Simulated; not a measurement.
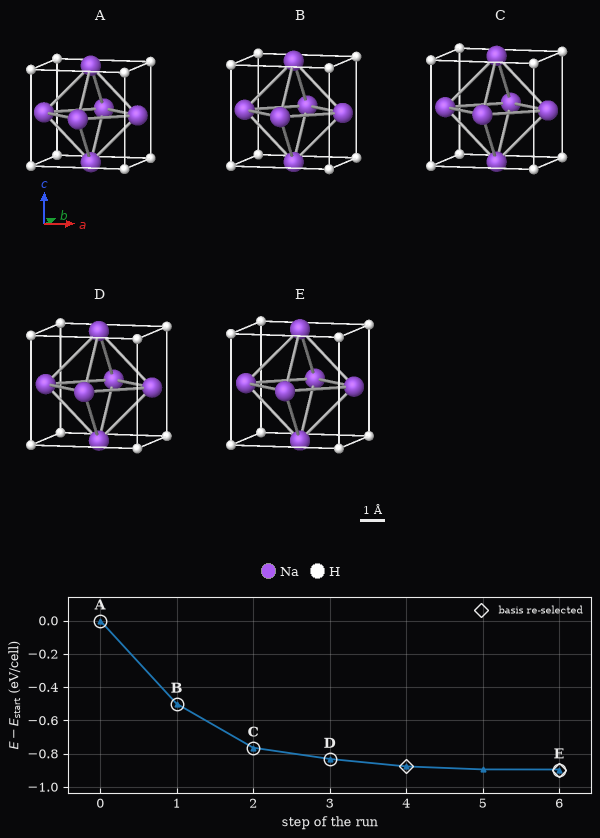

Frames of a relaxation of crystalline Na₃H (built on the Cu3Au (L1_2)_221 type) (coarse preliminary run), marked on the history of the run. A ball-and-stick model of the cell of the calculation, seen slightly off an axis.

Case: Cu3Au (L1_2) type (Pm-3m, No. 221).

Level of theory: DFT PBE, scalar-relativistic, plane waves, PAW.

The input:
```yaml
crystal:
  lattice:
    - [4.0547975109, 0.0, 0.0]
    - [0.0, 4.0547975109, 0.0]
    - [0.0, 0.0, 4.0547975109]
  atoms:
    - { symbol: Na, position: [0.0, 0.5, 0.5] }
    - { symbol: Na, position: [0.5, 0.0, 0.5] }
    - { symbol: Na, position: [0.5, 0.5, 0.0] }
    - { symbol: H, position: [0.0, 0.0, 0.0] }
basis:
  ecutwfc: 420
kpoints:
  mp_grid: { grid: [4, 4, 4] }
hamiltonian:
  xc: pbe
scf:
  occupations: { method: gaussian, width: 0.1 }
  lower_state_search: "off"
output:
  forces: true
  stress: true
  eigenvalues: true
relax:
  adjacent_minimum: "off"
  f_tol: 0.04
  max_steps: 70
  cell: { stress_tol: 0.4 }
```

Command:
```bash
dft run input.yaml --threads 1 --pin off --max-ram 2560MiB --backend cpu --events-out ev --progress --plain --runs-dir out
```

Q: Describe the path.

A: After 4 accepted moves (6 points after the start) the energy has fallen by 0.895 eV per cell of the calculation. All forces vanish by symmetry, so only the cell relaxes. The pressure goes from 10.58 to 0.35 GPa. The SCF was repeated twice at an unchanged geometry on a basis and grid sized afresh for the cell, which shifted the energy by 45.0 meV per cell of the calculation at most. The atoms keep their places relative to the cell (all moves are under 0.005 Å). The drawn cell changes as follows: a = b = c 4.055 → 4.678 Å (+15.4 %); the volume changes by +53.6 %. Near-neighbour distances that change, for instance: Na1–Na2 2.867 → 3.308 Å. The space group stays Pm-3m (No. 221). Energy changes below include the shifts from bases selected anew. From step 0 to 1: volume +15.3 %, energy −0.500 eV per cell of the calculation. From step 1 to 2: volume +14.6 %, energy −0.264 eV per cell of the calculation. From step 2 to 3: volume +10.8 %, energy −67.5 meV per cell of the calculation. From step 3 to 6: volume +4.9 %, energy −63.6 meV per cell of the calculation.

| step | E − E(0), meV/atom | pressure, GPa | volume, Å³/atom | note |
| --- | --- | --- | --- | --- |
| 0 | 0.00 | 10.58 | 16.667 |  |
| 1 | -125.04 | 5.58 | 19.225 |  |
| 2 | -191.09 | 2.24 | 22.032 |  |
| 3 | -207.96 | 0.14 | 24.407 |  |
| 4 | -219.21 | 0.92 | 24.407 | same geometry, new basis |
| 5 | -223.72 | 0.36 | 25.592 |  |
| 6 | -223.85 | 0.35 | 25.592 | same geometry, new basis |

Limits of the set-up: the k-point mesh may be coarse for a cell with partly filled bands.

The PBE cell relaxation behind this (4 atoms in its input) took 11 s of wall time on one thread of Arm Neoverse N1, with a peak memory of 0.3 GiB. The host was shared, and the program was a development build.
